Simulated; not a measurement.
# ZnCdTe2: a closer look at a trial structure

This session takes a relaxed cell of ZnCdTe2 and sets out to get its elastic tensor, get the carriers' masses and repeat the electronic structure at other levels of theory.

Method: DFT PBE, scalar-relativistic, plane waves, PAW, unless a step names another level.

1 further run of the same task is left out (set aside as unsound or not needed).

## 1. Starting point

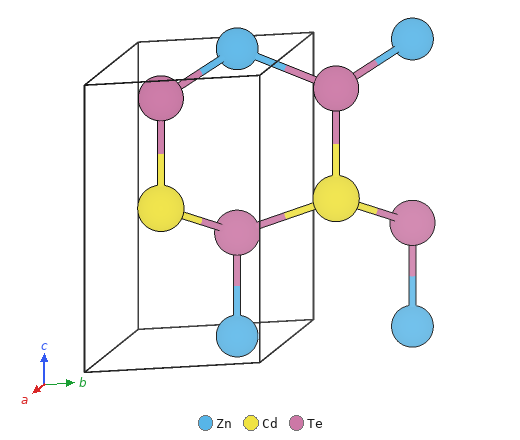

Start, viewed slightly off an axis; zinc blue, cadmium yellow, tellurium pink. 1×2×1 cells are drawn.

Coordinates:

```cif
data_structure
_symmetry_space_group_name_H-M 'P3m1'
_symmetry_Int_Tables_number 156
_cell_length_a 4.5096
_cell_length_b 4.5096
_cell_length_c 7.4524
_cell_angle_alpha 90.000
_cell_angle_beta 90.000
_cell_angle_gamma 120.000
_cell_volume 131.25
loop_
_atom_site_label
_atom_site_type_symbol
_atom_site_symmetry_multiplicity
_atom_site_Wyckoff_symbol
_atom_site_fract_x
_atom_site_fract_y
_atom_site_fract_z
_atom_site_occupancy
Zn1 Zn 1 b 0.33333 0.66667 0.00381 1
Cd1 Cd 1 c 0.66667 0.33333 0.50983 1
Te1 Te 1 b 0.33333 0.66667 0.36357 1
Te2 Te 1 c 0.66667 0.33333 0.89279 1
```

It is the end of an earlier relaxation with the same method, from a generated guess; it needn't be the stable form of this composition. At a tolerance of 0.02 Å it has space group P3m1 (No. 156); it has 32.81 Å³/atom, an uncorrected energy of -0.44 eV/atom over the elements and, on its mesh, gap 0.63 eV.

## 2. Elastic constants, atoms relaxed

Input file input.yaml:

```yaml
crystal:
  lattice:
    - [4.5099885102, 0.0, 0.0]
    - [-2.2549942551, 3.9057646206, 0.0]
    - [0.0, 0.0, 7.4542600148]
  atoms:
    - { symbol: Zn, position: [0.3333333333, 0.6666666667, 0.0038779866] }
    - { symbol: Cd, position: [0.6666666667, 0.3333333333, 0.5098395675] }
    - { symbol: Te, position: [0.3333333333, 0.6666666667, 0.3634828236] }
    - { symbol: Te, position: [0.6666666667, 0.3333333333, 0.8927996023] }
basis:
  ecutwfc: 420
kpoints:
  mp_grid: { grid: [6, 6, 4] }
hamiltonian:
  xc: pbe
scf:
  occupations: { method: fixed }
output:
  forces: true
  stress: true
  eigenvalues: true
  polarization: {}
elastic:
  mode: relaxed_ion
  stencil: two_point
```

Command:

```
$ dft run input.yaml --threads 1 --pin off --max-ram 2560MiB --backend cpu --events-out ev --progress --plain --runs-dir out
```

The program printed:

```text
Warning: RAYON_NUM_THREADS=1 ignored (pool sized by the plan → 1); use --threads N
Engine: dft, x86_64-unknown-linux-gnu
Pseudopotentials: kind: paw
Pseudopotential: Zn, paw, valence charge 12, recommended cutoff 420 eV (normal), Zn.paw
Pseudopotential: Cd, paw, valence charge 20, recommended cutoff 420 eV (normal), Cd.paw
Pseudopotential: Te, paw, valence charge 16, recommended cutoff 420 eV (normal), Te.paw
Functional definition: PBE
  parameter kappa = 0.804
  parameter beta = 0.06672455060314922
  exchange = pbe_x(kappa = kappa, mu = beta*pi^2/3)
  correlation = pbe_c(beta = beta)
Crystal: 4 atoms, lattice volume = 131.306 Å³
Basis set: ecut = 420 eV, 2575 PW (Γ), exchange–correlation on 64×64×100 points (8 copies of the dense FFT grid, shifted against one another)
Bands: 39, of which v1, the nominal top of the filled ones, is band 32 counted from 1 (31 counted from 0)
Symmetry: 6 space group operations
Space group: P3m1 (ITA 156), of the structure as read, at distance tolerance 5.1e-5 Å
k-points: 24 of 144 (time reversal used)
Non-local potential: Zn, projectors of the file, l = 0: 2, l = 1: 2, l = 2: 3, l = 3: 1
Non-local potential: Cd, projectors of the file, l = 0: 3, l = 1: 2, l = 2: 2, l = 3: 1
Non-local potential: Te, projectors of the file, l = 0: 2, l = 1: 2, l = 2: 2, l = 3: 2
PAW form: soft (Blöchl's): semilocal exchange-correlation on the pseudo side does not see the compensation charge
PAW one-centre angular grid: Zn, 590 points (default); XC on 64 Gauss nodes
PAW one-centre angular grid: Cd, 590 points (default); XC on 64 Gauss nodes
PAW one-centre angular grid: Te, 590 points (default); XC on 64 Gauss nodes
Initial density: superposition of atomic densities (neutral atoms: chi_scale 0, normalization atom), corrected by the library's trained network
Initial wavefunctions: pseudopotential atomic-orbital guess
Functional: x = pbe(κ = 0.804, μ = 0.2195149727645171), c = pbe(β = 0.06672455060314922)
SCF iter   1: F=—  HF=-25535.163208 eV  |F-HF|=—  |Δ(HF+E_count)|=         —  Δρ=1.22e-3  dr2=4.97e-3  ethr=1.77e-3  ⟨swp⟩=5.0  Hψ=3075  notcnv=0  defer=118
preconditioner: auto → Resta (q_TF=auto, 2.420 Å⁻¹)  ε∞=4.3  [insulator: Δε(μ)=0.611 eV  Ē_g=10.634 eV  n_scr=34 (ndim 8)  ℏωp=19.4 eV  f_vac=0.162  ε∞_Penn≈4.3]
SCF iter   2: F=—  HF=-25535.162558 eV  |F-HF|=—  |Δ(HF+E_count)|=   6.50e-4  Δρ=7.49e-4  dr2=1.55e-3  ethr=7.77e-6  ⟨swp⟩=2.5  Hψ=1621  notcnv=0  defer=120
SCF iter   3: F=—  HF=-25535.162515 eV  |F-HF|=—  |Δ(HF+E_count)|=   4.29e-5  Δρ=4.69e-4  dr2=1.78e-4  ethr=2.43e-6  ⟨swp⟩=2.0  Hψ=1373  notcnv=0  defer=120
SCF iter   4: F=—  HF=-25535.162469 eV  |F-HF|=—  |Δ(HF+E_count)|=   4.58e-5  Δρ=1.53e-4  dr2=4.79e-5  ethr=2.78e-7  ⟨swp⟩=2.0  Hψ=1253  notcnv=0  defer=119
SCF iter   5: F=—  HF=-25535.162484 eV  |F-HF|=—  |Δ(HF+E_count)|=   1.53e-5  Δρ=9.13e-5  dr2=1.57e-5  ethr=7.48e-8  ⟨swp⟩=2.0  Hψ=1136  notcnv=0  defer=82
SCF iter   6: F=—  HF=-25535.162501 eV  |F-HF|=—  |Δ(HF+E_count)|=   1.67e-5  Δρ=4.58e-5  dr2=3.53e-6  ethr=2.45e-8  ⟨swp⟩=2.0  Hψ=1319  notcnv=0  defer=55
SCF iter   7: F=—  HF=-25535.162513 eV  |F-HF|=—  |Δ(HF+E_count)|=   1.17e-5  Δρ=1.00e-5  dr2=2.40e-7  ethr=5.51e-9  ⟨swp⟩=2.0  Hψ=1637  notcnv=0  defer=45
SCF iter   8: F=—  HF=-25535.162513 eV  |F-HF|=—  |Δ(HF+E_count)|=   5.56e-7  Δρ=3.90e-6  dr2=2.66e-8  ethr=3.75e-10  ⟨swp⟩=2.0  Hψ=1322  notcnv=0  defer=45
SCF iter   9: F=—  HF=-25535.162513 eV  |F-HF|=—  |Δ(HF+E_count)|=   4.91e-8  Δρ=8.71e-7  dr2=1.65e-9  ethr=4.15e-11  ⟨swp⟩=2.0  Hψ=1324  notcnv=0  defer=45
SCF iter  10: F=—  HF=-25535.162513 eV  |F-HF|=—  |Δ(HF+E_count)|=   5.95e-9  Δρ=2.73e-7  dr2=1.48e-10  ethr=2.58e-12  ⟨swp⟩=2.0  Hψ=1324  notcnv=0  defer=45
SCF iter  11: F=—  HF=-25535.162513 eV  |F-HF|=—  |Δ(HF+E_count)|=  2.98e-10  Δρ=1.15e-7  dr2=2.77e-11  ethr=2.32e-13 (applied; sched 1.00e-12)  ⟨swp⟩=2.2  Hψ=1554  notcnv=0  defer=45
SCF iter  12: F=—  HF=-25535.162513 eV  |F-HF|=—  |Δ(HF+E_count)|=  2.91e-11  Δρ=4.23e-8  dr2=2.41e-12  ethr=4.33e-14 (applied; sched 1.00e-12)  ⟨swp⟩=2.0  Hψ=1565  notcnv=0  defer=45
SCF iter  13: F=—  HF=-25535.162513 eV  |F-HF|=—  |Δ(HF+E_count)|=  3.64e-12  Δρ=5.27e-8  dr2=2.04e-12  ethr=3.77e-15 (applied; sched 1.00e-12)  ⟨swp⟩=2.0  Hψ=1517  notcnv=0  defer=45
SCF iter  14: F=—  HF=-25535.162513 eV  |F-HF|=—  |Δ(HF+E_count)|=  1.09e-11  Δρ=1.37e-8  dr2=1.94e-13  ethr=3.19e-15 (applied; sched 1.00e-12)  ⟨swp⟩=2.0  Hψ=1051  notcnv=0  defer=45
SCF iter  15: F=-25535.162513 eV  HF=-25535.162513 eV  |F-HF|=0.00e0  |Δ(HF+E_count)|=  7.28e-12  Δρ=2.63e-9  dr2=1.12e-14  ethr=1.00e-12  ⟨swp⟩=12.1  Hψ=4641  notcnv=0
SCF 1 converged in 15 iterations: F = -25535.162513 eV  dr2 = 1.12e-14
relax step   1: F+E_penalty+E_count = -25535.16251320 eV  Δ(F+E_penalty+E_count) = +0.000e0 eV  max|allowed force component| = 4.477e-4 eV/Å  Δτ_max = 0.0000 Å  (15 SCF iters, accepted)
Initial density: handed on by an earlier stage of this run
Initial wavefunctions: pseudopotential atomic-orbital guess (no wavefunctions were taken with the density)
iter 1 solved again at ethr=1.76e-6 eV; its pass at ethr=3.10e-3 eV (dr2=1.13e-3 eV) is discarded
SCF iter   1: F=—  HF=-25535.162916 eV  |F-HF|=—  |Δ(HF+E_count)|=         —  Δρ=9.92e-4  dr2=9.88e-4  ethr=1.76e-6  ⟨swp⟩=3.2  Hψ=5116  notcnv=0  defer=120
preconditioner: auto → Resta (q_TF=auto, 2.420 Å⁻¹)  ε∞=4.3  [insulator: Δε(μ)=0.618 eV  Ē_g=10.624 eV  n_scr=34 (ndim 8)  ℏωp=19.4 eV  f_vac=0.158  ε∞_Penn≈4.3]
SCF iter   2: F=—  HF=-25535.162554 eV  |F-HF|=—  |Δ(HF+E_count)|=   3.63e-4  Δρ=3.45e-4  dr2=1.24e-4  ethr=1.54e-6  ⟨swp⟩=2.0  Hψ=1553  notcnv=0  defer=120
SCF iter   3: F=—  HF=-25535.162509 eV  |F-HF|=—  |Δ(HF+E_count)|=   4.43e-5  Δρ=4.32e-5  dr2=3.06e-6  ethr=1.94e-7  ⟨swp⟩=2.0  Hψ=1517  notcnv=0  defer=117
SCF iter   4: F=—  HF=-25535.162514 eV  |F-HF|=—  |Δ(HF+E_count)|=   4.26e-6  Δρ=3.18e-5  dr2=9.31e-7  ethr=4.78e-9  ⟨swp⟩=2.0  Hψ=1517  notcnv=0  defer=81
SCF iter   5: F=—  HF=-25535.162513 eV  |F-HF|=—  |Δ(HF+E_count)|=   2.85e-7  Δρ=1.45e-5  dr2=2.18e-7  ethr=1.45e-9  ⟨swp⟩=2.0  Hψ=1161  notcnv=0  defer=80
SCF iter   6: F=—  HF=-25535.162513 eV  |F-HF|=—  |Δ(HF+E_count)|=   8.20e-8  Δρ=3.77e-6  dr2=3.38e-8  ethr=3.40e-10  ⟨swp⟩=2.0  Hψ=1133  notcnv=0  defer=80
SCF iter   7: F=—  HF=-25535.162513 eV  |F-HF|=—  |Δ(HF+E_count)|=   1.08e-9  Δρ=1.43e-6  dr2=4.16e-9  ethr=5.28e-11  ⟨swp⟩=2.2  Hψ=1236  notcnv=0  defer=81
SCF iter   8: F=—  HF=-25535.162513 eV  |F-HF|=—  |Δ(HF+E_count)|=  9.24e-10  Δρ=5.25e-7  dr2=4.52e-10  ethr=6.50e-12  ⟨swp⟩=2.0  Hψ=1637  notcnv=0  defer=81
SCF iter   9: F=—  HF=-25535.162513 eV  |F-HF|=—  |Δ(HF+E_count)|=  4.37e-10  Δρ=1.31e-7  dr2=3.50e-11  ethr=7.07e-13 (applied; sched 1.00e-12)  ⟨swp⟩=2.0  Hψ=1637  notcnv=0  defer=81
SCF iter  10: F=—  HF=-25535.162513 eV  |F-HF|=—  |Δ(HF+E_count)|=  6.55e-11  Δρ=4.76e-8  dr2=3.65e-12  ethr=5.47e-14 (applied; sched 1.00e-12)  ⟨swp⟩=2.0  Hψ=1337  notcnv=0  defer=81
SCF iter  11: F=—  HF=-25535.162513 eV  |F-HF|=—  |Δ(HF+E_count)|=  7.28e-12  Δρ=1.07e-8  dr2=1.97e-13  ethr=5.70e-15 (applied; sched 1.00e-12)  ⟨swp⟩=2.0  Hψ=1445  notcnv=0  defer=81
SCF iter  12: F=-25535.162513 eV  HF=-25535.162513 eV  |F-HF|=1.09e-11  |Δ(HF+E_count)|=  7.28e-12  Δρ=3.61e-9  dr2=2.14e-14  ethr=1.00e-12  ⟨swp⟩=5.0  Hψ=3099  notcnv=0
SCF 2 converged in 12 iterations: F = -25535.162513 eV  dr2 = 2.14e-14
relax step   2: F+E_penalty+E_count = -25535.16251318 eV  Δ(F+E_penalty+E_count) = +2.542e-8 eV  max|allowed force component| = 6.377e-4 eV/Å  Δτ_max = 0.0002 Å  (12 SCF iters, rejected (line search))
Initial wavefunctions: those handed on with the density
iter 1 solved again at ethr=2.21e-10 eV; its pass at ethr=3.10e-3 eV (dr2=1.41e-7 eV) is discarded
SCF iter   1: F=—  HF=-25535.162508 eV  |F-HF|=—  |Δ(HF+E_count)|=         —  Δρ=4.48e-6  dr2=3.83e-8  ethr=2.21e-10  ⟨swp⟩=3.0  Hψ=4067  notcnv=0  defer=63
preconditioner: auto → Resta (q_TF=auto, 2.420 Å⁻¹)  ε∞=4.3  [insulator: Δε(μ)=0.625 eV  Ē_g=10.624 eV  n_scr=34 (ndim 8)  ℏωp=19.4 eV  f_vac=0.158  ε∞_Penn≈4.3]
SCF iter   2: F=—  HF=-25535.162513 eV  |F-HF|=—  |Δ(HF+E_count)|=   5.14e-6  Δρ=2.24e-6  dr2=8.34e-9  ethr=5.99e-11  ⟨swp⟩=2.0  Hψ=1517  notcnv=0  defer=63
SCF iter   3: F=—  HF=-25535.162513 eV  |F-HF|=—  |Δ(HF+E_count)|=   1.76e-9  Δρ=9.40e-7  dr2=1.55e-9  ethr=1.30e-11  ⟨swp⟩=2.0  Hψ=1155  notcnv=0  defer=63
SCF iter   4: F=—  HF=-25535.162513 eV  |F-HF|=—  |Δ(HF+E_count)|=  2.00e-10  Δρ=6.43e-7  dr2=4.61e-10  ethr=2.43e-12  ⟨swp⟩=2.0  Hψ=1169  notcnv=0  defer=63
SCF iter   5: F=—  HF=-25535.162513 eV  |F-HF|=—  |Δ(HF+E_count)|=  1.82e-10  Δρ=1.58e-7  dr2=5.01e-11  ethr=7.21e-13 (applied; sched 1.00e-12)  ⟨swp⟩=2.0  Hψ=1176  notcnv=0  defer=63
SCF iter   6: F=—  HF=-25535.162513 eV  |F-HF|=—  |Δ(HF+E_count)|=  7.28e-12  Δρ=6.11e-8  dr2=6.24e-12  ethr=7.83e-14 (applied; sched 1.00e-12)  ⟨swp⟩=2.0  Hψ=1317  notcnv=0  defer=63
SCF iter   7: F=—  HF=-25535.162513 eV  |F-HF|=—  |Δ(HF+E_count)|=  7.28e-12  Δρ=2.41e-8  dr2=7.69e-13  ethr=9.76e-15 (applied; sched 1.00e-12)  ⟨swp⟩=2.0  Hψ=1637  notcnv=0  defer=63
SCF iter   8: F=-25535.162513 eV  HF=-25535.162513 eV  |F-HF|=7.28e-12  |Δ(HF+E_count)|=    0.00e0  Δρ=7.58e-9  dr2=8.07e-14  ethr=1.00e-12  ⟨swp⟩=3.0  Hψ=3863  notcnv=0
SCF 3 converged in 8 iterations: F = -25535.162513 eV  dr2 = 8.07e-14
relax step   3: F+E_penalty+E_count = -25535.16251325 eV  Δ(F+E_penalty+E_count) = -4.834e-8 eV  max|allowed force component| = 1.392e-5 eV/Å  Δτ_max = 0.0001 Å  (8 SCF iters, accepted)
[... from here on, the SCF cycles and remarks between the steps are left out ...]
relax step   1: F+E_penalty+E_count = -25535.16237617 eV  Δ(F+E_penalty+E_count) = +0.000e0 eV  max|allowed force component| = 1.210e-2 eV/Å  Δτ_max = 0.0000 Å  (14 SCF iters, accepted)
relax step   2: F+E_penalty+E_count = -25535.16239587 eV  Δ(F+E_penalty+E_count) = -1.969e-5 eV  max|allowed force component| = 7.329e-3 eV/Å  Δτ_max = 0.0043 Å  (11 SCF iters, accepted)
relax step   3: F+E_penalty+E_count = -25535.16240453 eV  Δ(F+E_penalty+E_count) = -8.665e-6 eV  max|allowed force component| = 3.203e-4 eV/Å  Δτ_max = 0.0014 Å  (10 SCF iters, accepted)
relax step   4: F+E_penalty+E_count = -25535.16240456 eV  Δ(F+E_penalty+E_count) = -2.560e-8 eV  max|allowed force component| = 1.829e-4 eV/Å  Δτ_max = 0.0001 Å  (8 SCF iters, accepted)
relax step   5: F+E_penalty+E_count = -25535.16240456 eV  Δ(F+E_penalty+E_count) = -3.969e-9 eV  max|allowed force component| = 4.891e-6 eV/Å  Δτ_max = 0.0000 Å  (7 SCF iters, accepted)
relax step   1: F+E_penalty+E_count = -25535.16238759 eV  Δ(F+E_penalty+E_count) = +0.000e0 eV  max|allowed force component| = 1.188e-2 eV/Å  Δτ_max = 0.0000 Å  (14 SCF iters, accepted)
relax step   2: F+E_penalty+E_count = -25535.16240713 eV  Δ(F+E_penalty+E_count) = -1.954e-5 eV  max|allowed force component| = 6.984e-3 eV/Å  Δτ_max = 0.0042 Å  (11 SCF iters, accepted)
relax step   3: F+E_penalty+E_count = -25535.16241244 eV  Δ(F+E_penalty+E_count) = -5.307e-6 eV  max|allowed force component| = 4.674e-3 eV/Å  Δτ_max = 0.0014 Å  (11 SCF iters, accepted)
relax step   4: F+E_penalty+E_count = -25535.16241507 eV  Δ(F+E_penalty+E_count) = -2.629e-6 eV  max|allowed force component| = 8.877e-4 eV/Å  Δτ_max = 0.0008 Å  (10 SCF iters, accepted)
relax step   5: F+E_penalty+E_count = -25535.16241516 eV  Δ(F+E_penalty+E_count) = -8.774e-8 eV  max|allowed force component| = 1.213e-4 eV/Å  Δτ_max = 0.0002 Å  (8 SCF iters, accepted)
relax step   6: F+E_penalty+E_count = -25535.16241516 eV  Δ(F+E_penalty+E_count) = -2.481e-9 eV  max|allowed force component| = 6.040e-6 eV/Å  Δτ_max = 0.0000 Å  (7 SCF iters, accepted)
relax step   1: F+E_penalty+E_count = -25535.16236418 eV  Δ(F+E_penalty+E_count) = +0.000e0 eV  max|allowed force component| = 1.094e-2 eV/Å  Δτ_max = 0.0000 Å  (14 SCF iters, accepted)
relax step   2: F+E_penalty+E_count = -25535.16238464 eV  Δ(F+E_penalty+E_count) = -2.046e-5 eV  max|allowed force component| = 7.082e-3 eV/Å  Δτ_max = 0.0022 Å  (11 SCF iters, accepted)
relax step   3: F+E_penalty+E_count = -25535.16238833 eV  Δ(F+E_penalty+E_count) = -3.688e-6 eV  max|allowed force component| = 2.959e-3 eV/Å  Δτ_max = 0.0011 Å  (10 SCF iters, accepted)
relax step   4: F+E_penalty+E_count = -25535.16238910 eV  Δ(F+E_penalty+E_count) = -7.784e-7 eV  max|allowed force component| = 3.045e-4 eV/Å  Δτ_max = 0.0004 Å  (9 SCF iters, accepted)
relax step   5: F+E_penalty+E_count = -25535.16238912 eV  Δ(F+E_penalty+E_count) = -1.191e-8 eV  max|allowed force component| = 7.610e-5 eV/Å  Δτ_max = 0.0001 Å  (8 SCF iters, accepted)
relax step   6: F+E_penalty+E_count = -25535.16238912 eV  Δ(F+E_penalty+E_count) = -9.095e-10 eV  max|allowed force component| = 1.533e-6 eV/Å  Δτ_max = 0.0000 Å  (7 SCF iters, accepted)
relax step   1: F+E_penalty+E_count = -25535.16235997 eV  Δ(F+E_penalty+E_count) = +0.000e0 eV  max|allowed force component| = 1.044e-2 eV/Å  Δτ_max = 0.0000 Å  (14 SCF iters, accepted)
relax step   2: F+E_penalty+E_count = -25535.16237943 eV  Δ(F+E_penalty+E_count) = -1.945e-5 eV  max|allowed force component| = 6.606e-3 eV/Å  Δτ_max = 0.0021 Å  (11 SCF iters, accepted)
relax step   3: F+E_penalty+E_count = -25535.16238260 eV  Δ(F+E_penalty+E_count) = -3.179e-6 eV  max|allowed force component| = 2.888e-3 eV/Å  Δτ_max = 0.0010 Å  (10 SCF iters, accepted)
relax step   4: F+E_penalty+E_count = -25535.16238336 eV  Δ(F+E_penalty+E_count) = -7.592e-7 eV  max|allowed force component| = 2.835e-4 eV/Å  Δτ_max = 0.0004 Å  (9 SCF iters, accepted)
relax step   5: F+E_penalty+E_count = -25535.16238337 eV  Δ(F+E_penalty+E_count) = -8.738e-9 eV  max|allowed force component| = 9.488e-5 eV/Å  Δτ_max = 0.0001 Å  (8 SCF iters, accepted)
relax step   6: F+E_penalty+E_count = -25535.16238337 eV  Δ(F+E_penalty+E_count) = -1.994e-9 eV  max|allowed force component| = 1.585e-6 eV/Å  Δτ_max = 0.0000 Å  (7 SCF iters, accepted)
relax step   1: F+E_penalty+E_count = -25535.16247592 eV  Δ(F+E_penalty+E_count) = +0.000e0 eV  max|allowed force component| = 7.373e-3 eV/Å  Δτ_max = 0.0000 Å  (12 SCF iters, accepted)
relax step   2: F+E_penalty+E_count = -25535.16248295 eV  Δ(F+E_penalty+E_count) = -7.032e-6 eV  max|allowed force component| = 3.569e-3 eV/Å  Δτ_max = 0.0017 Å  (9 SCF iters, accepted)
relax step   3: F+E_penalty+E_count = -25535.16248289 eV  Δ(F+E_penalty+E_count) = +6.138e-8 eV  max|allowed force component| = 2.111e-3 eV/Å  Δτ_max = 0.0016 Å  (9 SCF iters, rejected (line search))
relax step   4: F+E_penalty+E_count = -25535.16248430 eV  Δ(F+E_penalty+E_count) = -1.345e-6 eV  max|allowed force component| = 1.768e-4 eV/Å  Δτ_max = 0.0006 Å  (9 SCF iters, accepted)
SCF iter   1: F=—  HF=-25535.162479 eV  |F-HF|=—  |Δ(HF+E_count)|=         —  Δρ=4.00e-6  dr2=1.02e-8  ethr=1.13e-10  ⟨swp⟩=6.1  Hψ=6615  notcnv=0  defer=211
SCF iter   2: F=—  HF=-25535.162484 eV  |F-HF|=—  |Δ(HF+E_count)|=   5.13e-6  Δρ=1.89e-6  dr2=2.30e-9  ethr=1.60e-11  ⟨swp⟩=2.0  Hψ=3539  notcnv=0  defer=211
SCF iter   3: F=—  HF=-25535.162484 eV  |F-HF|=—  |Δ(HF+E_count)|=  3.02e-10  Δρ=3.25e-7  dr2=1.59e-10  ethr=3.60e-12  ⟨swp⟩=2.0  Hψ=2294  notcnv=0  defer=211
SCF iter   4: F=—  HF=-25535.162484 eV  |F-HF|=—  |Δ(HF+E_count)|=  4.73e-11  Δρ=1.69e-7  dr2=3.69e-11  ethr=2.48e-13 (applied; sched 1.00e-12)  ⟨swp⟩=2.0  Hψ=2554  notcnv=0  defer=211
SCF iter   5: F=—  HF=-25535.162484 eV  |F-HF|=—  |Δ(HF+E_count)|=    0.00e0  Δρ=1.48e-7  dr2=1.89e-11  ethr=5.76e-14 (applied; sched 1.00e-12)  ⟨swp⟩=2.0  Hψ=2506  notcnv=0  defer=211
SCF iter   6: F=—  HF=-25535.162484 eV  |F-HF|=—  |Δ(HF+E_count)|=    0.00e0  Δρ=3.08e-8  dr2=1.43e-12  ethr=2.95e-14 (applied; sched 1.00e-12)  ⟨swp⟩=2.0  Hψ=2216  notcnv=0  defer=211
SCF iter   7: F=—  HF=-25535.162484 eV  |F-HF|=—  |Δ(HF+E_count)|=  7.28e-12  Δρ=9.58e-9  dr2=1.69e-13  ethr=2.24e-15 (applied; sched 1.00e-12)  ⟨swp⟩=2.0  Hψ=2580  notcnv=0  defer=211
SCF iter   8: F=-25535.162484 eV  HF=-25535.162484 eV  |F-HF|=0.00e0  |Δ(HF+E_count)|=    0.00e0  Δρ=2.85e-9  dr2=1.14e-14  ethr=1.00e-12  ⟨swp⟩=4.7  Hψ=5921  notcnv=0
SCF 36 converged in 8 iterations: F = -25535.162484 eV  dr2 = 1.14e-14
relax step   5: F+E_penalty+E_count = -25535.16248429 eV  Δ(F+E_penalty+E_count) = +7.582e-9 eV  max|allowed force component| = 3.055e-4 eV/Å  Δτ_max = 0.0001 Å  (8 SCF iters, rejected (line search))
SCF iter   1: F=—  HF=-25535.162479 eV  |F-HF|=—  |Δ(HF+E_count)|=         —  Δρ=2.26e-6  dr2=4.26e-9  ethr=5.41e-11  ⟨swp⟩=5.9  Hψ=7821  notcnv=0  defer=209
Step cancelled. What follows is not a result of the run: it is the report of the last solve that finished, which converged after 8 SCF iterations.
Free energy (F): -25535.162484 eV
Harris-Foulkes:  -25535.162484 eV  (|F-HF|=0.00e0)
Internal energy: -25535.162484 eV  (E = F + TS)
E sigma→0 (E₀):  -25535.162484 eV
Fermi energy:    6.662961 eV
--- Per-component energies (eV) ---
  E_band       = -1095.406532
  E_kinetic    = 995.383247
  E_local      = -8988.817153  (includes V_loc(G=0)·N_el)
  E_nonlocal   = 27.422868
  E_hartree    = 4525.010385
  E_xc         = -561.134991
  E_vxc        = -480.018554  (∫ρ·V_xc dr)
  E_paw        = -15237.177443  (= ΣΔE_a)
  E_vpaw       = -1699.396967  (= ΣTr[D̂ρ^β])
  E_aug_tail   = -0.000742  (compensation charges beyond the density's cutoff)
  E_ewald      = -6295.848656
  E_smearing   = -0.000000  (= −TS)
  E_closure    = 0.000000  (closes the sum)
  Σ components = -25535.162484   (vs F -25535.162484, Δ=0.00e0)
--- Forces (eV/Å), atoms counted from 1 ---
  atom   1  Zn    -0.00000000    -0.00026483     0.00001596
  atom   2  Cd     0.00000000    -0.00004395    -0.00001061
  atom   3  Te    -0.00000000     0.00000330     0.00011271
  atom   4  Te     0.00000000     0.00030546    -0.00011794
  max |Σ_I F_I| component: 1.15e-7 eV/Å
End of that report.
Error: SIGTERM received: cancelled by the caller after 1 completed SCF iterations
```

Run time: 9 min. Hardware: 1 thread of Intel Xeon at 2.70GHz, shared host.

It was stopped at the time limit.

[end of part 1 of 2]
